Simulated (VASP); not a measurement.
# Geometry relaxation, with input and output: GeSi$_{2}$ (part 3 of 4)

GeSi$_{2}$ (P4/mmm, 6 atoms in the cell); Kohn-Sham DFT of a periodic cell, PBE, VASP PAW PBE potentials, recommended, no spin polarisation (VASP 6.6.1); cutoff 520 eV, 4×4×4 k-mesh, Gaussian smearing of 0.15 eV. The structure was made by a generator; it need not be a known phase.

Geometry of the input (Å; fractional positions):
```
4.9472  0.0000  0.0000
0.0000  4.9472  0.0000
0.0000  0.0000  4.3769
Si 0.6846  0.6846  0.5000
Si 0.3154  0.3154  0.5000
Si 0.3154  0.6846  0.5000
Si 0.6846  0.3154  0.5000
Ge 0.0000  0.0000  0.7409
Ge 0.0000  0.0000  0.2591
```

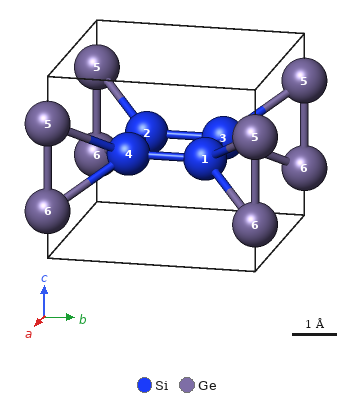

Fig. 1: The starting structure (ball-and-stick view of the cell of the calculation, seen slightly off an axis; atoms are numbered from 1 in the order of the input). An atom can appear more than once, as a periodic image.

**Parts of OUTCAR, continued**
```
 -----------------------------------------------------------------------------------
      5.48857      5.48857      2.66574         0.752526      0.752526     -0.000000
      1.41626      1.41626      2.66574        -0.752526     -0.752526      0.000000
      1.41626      5.48857      2.66574        -0.752526      0.752526     -0.000000
      5.48857      1.41626      2.66574         0.752526     -0.752526      0.000000
      6.90484      6.90484      4.33654        -0.000000      0.000000     -9.537887
      6.90484      6.90484      0.99494        -0.000000      0.000000      9.537887
 -----------------------------------------------------------------------------------
    total drift:                                0.000000      0.000000      0.000000

  FREE ENERGIE OF THE ION-ELECTRON SYSTEM (eV)
  ---------------------------------------------------
  free  energy   TOTEN  =       -23.4847957406 eV

  energy  without entropy=      -23.4736936423  energy(sigma->0) =      -23.47924469

--------------------------------------- Ionic step        3  -------------------------------------------

 number of electron      44.0000768 magnetization

------------------------ aborting loop because EDIFF is reached ----------------------------------------

  FORCE on cell =-STRESS in cart. coord.  units (eV):
  Direction    XX          YY          ZZ          XY          YZ          ZX
  --------------------------------------------------------------------------------------
  -------------------------------------------------------------------------------------
  Total       -5.9411465     -5.9411465     11.5223952      0.0000000     -0.0000000      0.0000000
  in kB      -39.3466816    -39.3466816     76.3098531      0.0000000     -0.0000000      0.0000000
  external PRESSURE =      -0.7945034 kB  Pullay stress =       0.0000000 kB

 VOLUME and BASIS-vectors are now :
 -----------------------------------------------------------------------------
  energy-cutoff  :      520.00
  volume of cell :      241.92
      direct lattice vectors                 reciprocal lattice vectors
     6.776158039  0.000000000  0.000000000     0.147576251 -0.000000000 -0.000000000
     0.000000000  6.776158039 -0.000000000     0.000000000  0.147576251  0.000000000
     0.000000000 -0.000000000  5.268726803     0.000000000  0.000000000  0.189799175

 POSITION                                       TOTAL-FORCE (eV/Angst)
 -----------------------------------------------------------------------------------
      5.35110      5.35110      2.63436         0.720878      0.720878      0.000000
      1.42505      1.42505      2.63436        -0.720878     -0.720878      0.000000
      1.42505      5.35110      2.63436        -0.720878      0.720878      0.000000
      5.35110      1.42505      2.63436         0.720878     -0.720878      0.000000
      0.00000     -0.00000      4.26488        -0.000000      0.000000     -8.666070
      0.00000     -0.00000      1.00384        -0.000000     -0.000000      8.666070
 -----------------------------------------------------------------------------------
    total drift:                               -0.000000      0.000000      0.000000

  FREE ENERGIE OF THE ION-ELECTRON SYSTEM (eV)
  ---------------------------------------------------
  free  energy   TOTEN  =       -23.8496839383 eV

  energy  without entropy=      -23.8413961046  energy(sigma->0) =      -23.84554002

 E-fermi :   4.3036     XC(G=0):  -8.8096     alpha+bet :-10.0130

 val. band max:        4.3014853619   @ k =   0.5000   0.2500   0.5000
 cond. band min:       4.3125671504   @ k =   0.5000   0.2500   0.2500
 fundamental gap:      0.0110817886
 Fermi energy:         4.3035822813

 k-point     1 :       0.0000    0.0000    0.0000
  band No.  band energies     occupation
      1     -20.9636      2.00000
      2     -20.6611      2.00000
      3     -20.6611      2.00000
      4     -20.4412      2.00000
      5     -20.4101      2.00000
      6     -20.3902      2.00000
      7     -20.3627      2.00000
      8     -20.3061      2.00000
      9     -20.3061      2.00000
     10     -20.1417      2.00000
     11      -9.2837      2.00000
     12      -3.8366      2.00000
     13      -3.6124      2.00000
     14      -3.6124      2.00000
     15      -1.7872      2.00000
     16      -1.6796      2.00000
     17       0.1436      2.00000
     18       1.3218      2.00000
     19       1.3218      2.00000
     20       1.3900      2.00000
     21       3.2793      2.00000
     22       3.2793      2.00000
     23       5.0234      0.00000
     24       5.1992      0.00000
     25       7.2723      0.00000
     26       7.5597      0.00000

 k-point     2 :       0.2500    0.0000    0.0000
  band No.  band energies     occupation
      1     -20.9637      2.00000
      2     -20.6611      2.00000
      3     -20.6611      2.00000
      4     -20.4415      2.00000
      5     -20.4102      2.00000
      6     -20.3903      2.00000
      7     -20.3626      2.00000
      8     -20.3062      2.00000
      9     -20.3061      2.00000
     10     -20.1417      2.00000
     11      -9.1966      2.00000
     12      -4.9038      2.00000
     13      -3.3987      2.00000
     14      -2.7880      2.00000
     15      -1.7201      2.00000
     16      -1.4128      2.00000
     17      -0.4925      2.00000
     18       0.3852      2.00000
     19       1.2180      2.00000
     20       2.6571      2.00000
     21       3.4244      2.00000
     22       3.7571      2.00000
     23       6.0757      0.00000
     24       6.2137      0.00000
     25       6.3864      0.00000
     26       6.6599      0.00000

 k-point     3 :       0.5000    0.0000    0.0000
  band No.  band energies     occupation
      1     -20.9637      2.00000
      2     -20.6611      2.00000
      3     -20.6611      2.00000
      4     -20.4415      2.00000
      5     -20.4101      2.00000
      6     -20.3903      2.00000
      7     -20.3626      2.00000
      8     -20.3061      2.00000
      9     -20.3061      2.00000
     10     -20.1417      2.00000
     11      -9.0994      2.00000
     12      -5.4274      2.00000
     13      -3.0791      2.00000
     14      -2.5209      2.00000
     15      -1.6470      2.00000
     16      -1.3642      2.00000
     17      -0.7899      2.00000
     18      -0.5424      2.00000
     19       2.2258      2.00000
     20       3.1347      2.00000
     21       3.6081      2.00000
     22       3.9884      1.99703
     23       6.0164      0.00000
     24       6.4744      0.00000
     25       6.6093      0.00000
     26       7.1019      0.00000

 k-point     4 :       0.2500    0.2500    0.0000
  band No.  band energies     occupation
      1     -20.9637      2.00000
      2     -20.6611      2.00000
      3     -20.6610      2.00000
      4     -20.4415      2.00000
      5     -20.4101      2.00000
      6     -20.3902      2.00000
      7     -20.3625      2.00000
      8     -20.3062      2.00000
      9     -20.3061      2.00000
     10     -20.1416      2.00000
     11      -9.1182      2.00000
     12      -4.8820      2.00000
     13      -4.1485      2.00000
     14      -2.2936      2.00000
     15      -1.9508      2.00000
     16      -1.6579      2.00000
     17      -0.4970      2.00000
     18       1.2665      2.00000
     19       2.2228      2.00000
     20       2.7270      2.00000
     21       2.9901      2.00000
     22       3.3708      2.00000
     23       5.6634      0.00000
     24       6.3011      0.00000
     25       6.3482      0.00000
     26       7.4466      0.00000

 k-point     5 :       0.5000    0.2500    0.0000
  band No.  band energies     occupation
      1     -20.9637      2.00000
      2     -20.6611      2.00000
      3     -20.6610      2.00000
      4     -20.4415      2.00000
      5     -20.4101      2.00000
      6     -20.3903      2.00000
      7     -20.3625      2.00000
      8     -20.3062      2.00000
      9     -20.3061      2.00000
     10     -20.1417      2.00000
     11      -9.0320      2.00000
     12      -5.1505      2.00000
     13      -4.0144      2.00000
     14      -2.8524      2.00000
     15      -2.1673      2.00000
     16      -1.5908      2.00000
     17       0.4220      2.00000
     18       1.1422      2.00000
     19       2.4313      2.00000
     20       3.1234      2.00000
     21       3.5583      2.00000
     22       4.2094      1.62560
     23       4.9938      0.00000
     24       5.3696      0.00000
     25       5.4764      0.00000
     26       6.7247      0.00000

 [... the levels of 12 k-points are left out ...]

 k-point    18 :       0.5000    0.5000    0.5000
  band No.  band energies     occupation
      1     -20.7587      2.00000
      2     -20.5675      2.00000
      3     -20.5675      2.00000
      4     -20.4259      2.00000
      5     -20.4057      2.00000
      6     -20.4055      2.00000
      7     -20.4055      2.00000
      8     -20.3979      2.00000
      9     -20.3747      2.00000
     10     -20.3458      2.00000
     11      -8.1200      2.00000
     12      -6.0286      2.00000
     13      -4.1976      2.00000
     14      -4.1976      2.00000
     15      -3.8530      2.00000
     16       0.7369      2.00000
     17       0.7369      2.00000
     18       2.7038      2.00000
     19       2.7038      2.00000
     20       2.9067      2.00000
     21       3.6373      2.00000
     22       4.6960      0.00022
     23       5.0629      0.00000
     24       5.1010      0.00000
     25       6.7249      0.00000
     26       6.7259      0.00000

[... ionic steps 4 to 19 ...]

--------------------------------------- Ionic step       20  -------------------------------------------

 number of electron      43.9999828 magnetization

------------------------ aborting loop because EDIFF is reached ----------------------------------------

  FORCE on cell =-STRESS in cart. coord.  units (eV):
  Direction    XX          YY          ZZ          XY          YZ          ZX
  --------------------------------------------------------------------------------------
  -------------------------------------------------------------------------------------
  Total       -0.5204363     -0.5204363     -0.2683516      0.0000000     -0.0000000      0.0000000
  in kB       -5.2138899     -5.2138899     -2.6884287      0.0000000     -0.0000000      0.0000000
  external PRESSURE =      -4.3720695 kB  Pullay stress =       0.0000000 kB

 VOLUME and BASIS-vectors are now :
 -----------------------------------------------------------------------------
  energy-cutoff  :      520.00
  volume of cell :      159.92
      direct lattice vectors                 reciprocal lattice vectors
     5.158333519 -0.000000000  0.000000000     0.193861059  0.000000000 -0.000000000
    -0.000000000  5.158333519  0.000000000    -0.000000000  0.193861059  0.000000000
     0.000000000 -0.000000000  6.010318213    -0.000000000 -0.000000000  0.166380542

 POSITION                                       TOTAL-FORCE (eV/Angst)
 -----------------------------------------------------------------------------------
      3.75679      3.75679      3.00516        -0.047494     -0.047494      0.000000
      1.40154      1.40154      3.00516         0.047494      0.047494      0.000000
      1.40154      3.75679      3.00516         0.047494     -0.047494      0.000000
      3.75679      1.40154      3.00516        -0.047494      0.047494      0.000000
      0.00000      0.00000      4.65740        -0.000000      0.000000     -0.090658
      0.00000      0.00000      1.35292         0.000000     -0.000000      0.090658
 -----------------------------------------------------------------------------------
    total drift:                               -0.000000     -0.000000      0.000000

  FREE ENERGIE OF THE ION-ELECTRON SYSTEM (eV)
  ---------------------------------------------------
  free  energy   TOTEN  =       -27.8003895048 eV

  energy  without entropy=      -27.7770258416  energy(sigma->0) =      -27.78870767

--------------------------------------- Ionic step       21  -------------------------------------------

 number of electron      43.9999830 magnetization

------------------------ aborting loop because EDIFF is reached ----------------------------------------

  FORCE on cell =-STRESS in cart. coord.  units (eV):
  Direction    XX          YY          ZZ          XY          YZ          ZX
  --------------------------------------------------------------------------------------
  -------------------------------------------------------------------------------------
  Total       -0.3529959     -0.3529959     -0.2319495      0.0000000      0.0000000      0.0000000
  in kB       -3.5376543     -3.5376543     -2.3245512      0.0000000      0.0000000      0.0000000
  external PRESSURE =      -3.1332866 kB  Pullay stress =       0.0000000 kB

 VOLUME and BASIS-vectors are now :
 -----------------------------------------------------------------------------
  energy-cutoff  :      520.00
  volume of cell :      159.87
      direct lattice vectors                 reciprocal lattice vectors
     5.158064827 -0.000000000  0.000000000     0.193871158  0.000000000 -0.000000000
    -0.000000000  5.158064827  0.000000000    -0.000000000  0.193871158  0.000000000
     0.000000000 -0.000000000  6.008848880    -0.000000000 -0.000000000  0.166421226

 POSITION                                       TOTAL-FORCE (eV/Angst)
 -----------------------------------------------------------------------------------
      3.75616      3.75616      3.00442        -0.036188     -0.036188     -0.000000
      1.40191      1.40191      3.00442         0.036188      0.036188      0.000000
      1.40191      3.75616      3.00442         0.036188     -0.036188      0.000000
      3.75616      1.40191      3.00442        -0.036188      0.036188     -0.000000
      0.00000      0.00000      4.65668        -0.000000      0.000000     -0.105606
      0.00000      0.00000      1.35217         0.000000     -0.000000      0.105606
 -----------------------------------------------------------------------------------
    total drift:                               -0.000000     -0.000000      0.000000

  FREE ENERGIE OF THE ION-ELECTRON SYSTEM (eV)
  ---------------------------------------------------
  free  energy   TOTEN  =       -27.8005051702 eV

  energy  without entropy=      -27.7770723409  energy(sigma->0) =      -27.78878876

--------------------------------------- Ionic step       22  -------------------------------------------

 number of electron      43.9999808 magnetization

 Free energy of the ion-electron system (eV)
  ---------------------------------------------------
  ext. energy  EPLUGINS =         0.00000000
  ---------------------------------------------------
  free energy    TOTEN  =       -27.80079089 eV

  energy without entropy =      -27.77611092  energy(sigma->0) =      -27.78845091

 E-fermi :   3.7756     XC(G=0):  -8.2035     alpha+bet : -9.0070

 val. band max:        3.7722877046   @ k =   0.2500   0.2500   0.5000
 cond. band min:       3.9136240272   @ k =   0.2500   0.2500   0.2500
 fundamental gap:      0.1413363226
 Fermi energy:         3.7756014561

 k-point     1 :       0.0000    0.0000    0.0000
  band No.  band energies     occupation
      1     -21.0774      2.00000
      2     -21.0367      2.00000
      3     -21.0367      2.00000
      4     -20.9902      2.00000
      5     -20.9902      2.00000
      6     -20.9848      2.00000
      7     -20.9794      2.00000
      8     -20.9745      2.00000
      9     -20.9695      2.00000
     10     -20.9483      2.00000
     11      -9.0701      2.00000
     12      -4.9218      2.00000
     13      -4.2718      2.00000
     14      -3.6541      2.00000
     15      -3.6541      2.00000
     16      -1.7501      2.00000
     17      -1.3365      2.00000
     18       0.9726      2.00000
     19       0.9726      2.00000
     20       1.9796      2.00000
     21       1.9796      2.00000
     22       2.2021      2.00000
     23       2.7447      2.00000
     24       4.3626      0.00000
     25       5.9162      0.00000
     26       5.9162      0.00000
```

The PBE cell relaxation behind this (6 atoms in its input) needed 4.3 min of wall time on one MPI rank of Intel Xeon Platinum 8559C (Emerald Rapids). The command was `mpirun -np 1 vasp_std > vasp.out`. The host was shared with other jobs.
